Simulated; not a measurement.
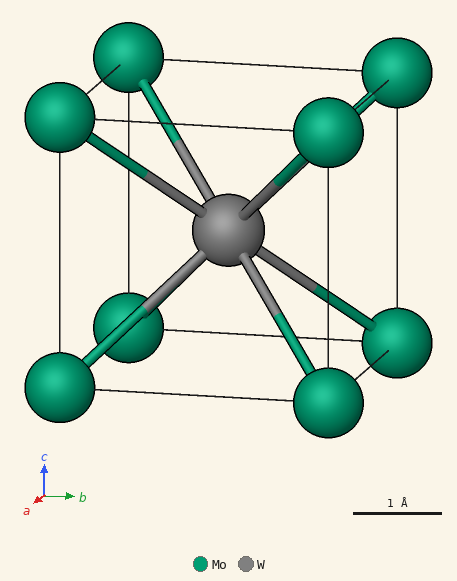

Phonons of solid MoW (a generated structure), space group Pm-3m (No. 221), at the zone centre. Style: ball-and-stick. Shown: the cell of the calculation, slightly off an axis.

These are results of DFT PBE, scalar-relativistic, plane waves, PAW, not measurements. Settings: plane-wave cutoff 420 eV; k-point mesh 20 × 20 × 20; occupations fermi dirac; smearing width 0.15 eV; no spin polarisation.

The frequencies depend somewhat on the k-mesh and the smearing.

**Which optical modes does it have, at what frequencies, and is it stable there?**

The calculation's cell holds 2 atoms, so there are 3 optical modes, in 1 level. The optical modes span T₁u. No level is unstable.

```csv
level,symmetry,frequency (cm⁻¹),activity
1,T₁u,180,infrared-active
```

In this calculation the crystal has no gap, so free carriers would screen its infrared response.

The modes drawn as arrows (one member of each degenerate set):

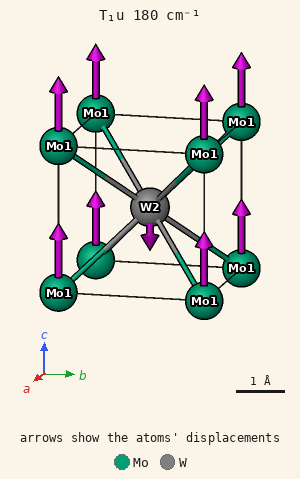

The PBE phonon run behind this took 57 s of wall time on one thread of Intel Xeon 6975P-C (Granite Rapids), with a peak memory of 1.4 GiB. The command was `dft run input.yaml --threads 1 --pin off --max-ram 2560MiB --backend cpu --events-out ev --progress --plain --runs-dir out`. The host was shared, so the time is rough. The program was a development build.
